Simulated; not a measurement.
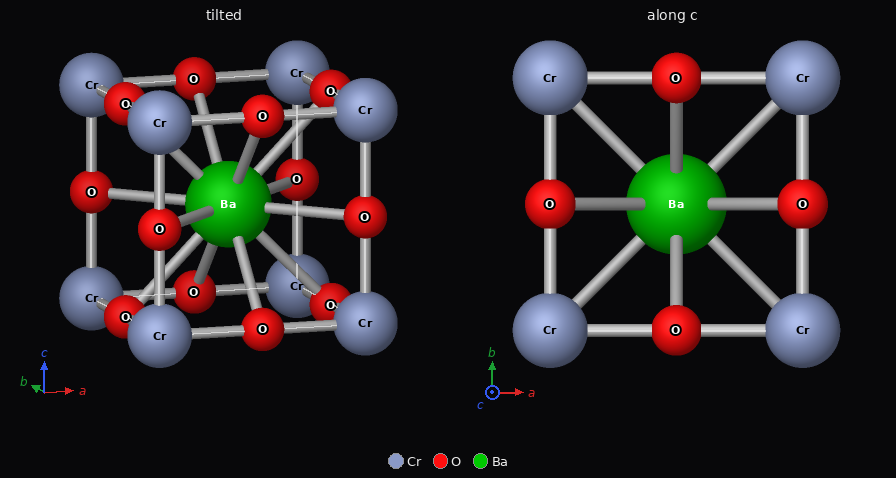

Structure drawing (ball-and-stick), viewed slightly off an axis and along the c axis. One conventional unit cell is framed, with atoms on its boundary repeated. Cell: a = 3.90 Å, b = 3.90 Å, c = 3.90 Å, α = 90.00°, β = 90.00°, γ = 90.00°.

About the cell: it is a generated cell, made by putting these elements into a known structure type (the compound may or may not exist in this form), and it is unrelaxed. The program was used for an electronic-structure calculation on it.

### Characterise what is shown.

The structure is one of BaCrO3. The symmetry is that of Pm-3m (No. 221), on a primitive cubic lattice. It belongs to the family called cubic perovskite. Cell content: 1 Ba, 1 Cr, 3 O, that is 1 formula unit. Each Cr has six O in an octahedral arrangement at about 2.0 Å. O sits among four Ba and two Cr in a distorted octahedral arrangement (about 2.8 Å to Ba, 2.0 Å to Cr). Ba bonds to twelve O in a cuboctahedral arrangement at about 2.8 Å. The bonds build a three-dimensional framework.

Electronic-structure method: DFT, PAW plane waves, r2SCAN. Parameters: 500 eV cutoff, k-points about 0.28 Å⁻¹ apart, Fermi-Dirac smearing of 0.1 eV, collinear spins.

### Which atoms carry magnetic moments in this run, and how do they order?

The state reached is ferromagnetic. Sizes: Cr 1.8 μB; net moment 4.0 μB in the run's cell of 10 atoms.

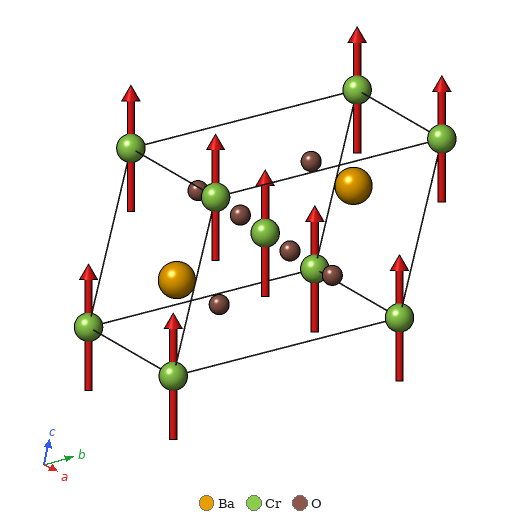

Site moments above 0.25 μB as arrows, small induced ones on non-metal atoms left out (red along the largest or up, blue against, purple across). The run's cell of 10 atoms is drawn, so axes and origin can differ from the first picture.

### What is the electronic character?

No gap: in this calculation bands cross the Fermi level.

### List the Bader charges.

Ba +1.58 e; Cr +2.02 e; O -1.20 e.

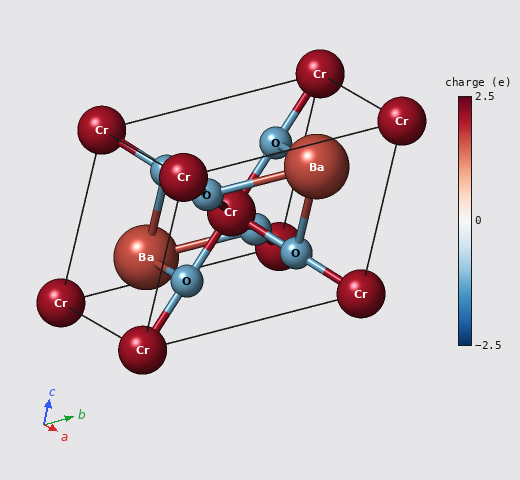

The atoms coloured by those charges. The run's cell of 10 atoms is drawn, so axes and origin can differ from the first picture.

### Are forces and stress small enough to call this relaxed?

No. All forces vanish to within 0.01 eV/Å. The pressure is 2.4 GPa, so the cell would expand.

Timing: the run behind this (10 atoms in its input) took 57 s of wall time on 2 threads (processor not recorded). The program was a development build.
